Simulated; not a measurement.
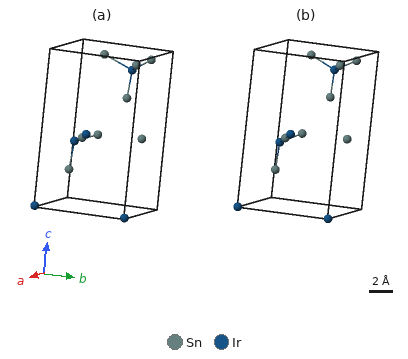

The structure of solid Sn₂Ir (a generated structure, set up in P1) (coarse preliminary run) before (left) and after (right) a relaxation, at one scale.

A ball-and-stick model of the cell of the calculation, reduced to other axes, seen slightly off an axis. Lengths and directions refer to the drawn axes.

Computed with DFT PBE, scalar-relativistic, plane waves, PAW. Settings: plane-wave cutoff 420 eV; k-point mesh 4 × 4 × 4; occupations gaussian; smearing width 0.2 eV; no spin polarisation; cell and atoms relaxed; force threshold 0.025 eV/Å; at most 60 steps.

Question: What changed between the two?

Answer: The run was cut off at its time limit before it had confirmed the relaxation, so the last structure need not be the relaxed one. The energy falls by 2.574 eV per cell of the calculation in 2 geometry steps. Largest force component: 6.1 eV/Å at the start, 0.25 eV/Å at the end. The pressure goes from 2.05 to 0.03 GPa. The largest move relative to the cell is that of an Ir atom, 0.25 Å roughly along −b. By element the largest moves are Ir 0.25 Å, Sn 0.23 Å. The drawn cell changes as follows: a 7.863 → 7.999 Å (+1.7 %), b 8.079 → 8.123 Å (+0.5 %), c 14.165 → 14.126 Å (−0.3 %), α 90.9° → 90.2°, β 105.5° → 105.9°, γ 119.1° → 119.6°; the volume changes by +1.4 %. Some distances before and after: Ir–Sn 2.873 → 2.513 Å, Ir–Sn 2.171 → 2.487 Å, Ir–Sn 2.715 → 2.488 Å, Ir–Sn 2.285 → 2.479 Å. Bond angles that change, for instance: Ir–Sn–Ir 168.8° → 177.5°, Ir–Sn–Ir 171.7° → 179.1°, Ir–Sn–Ir 170.8° → 178.0°. The space group stays P1 (No. 1). The run took 9.5 min on 1 thread of Intel(R) Xeon(R) 6975P-C (Granite Rapids), on a shared host, peak memory 2.2 GiB.
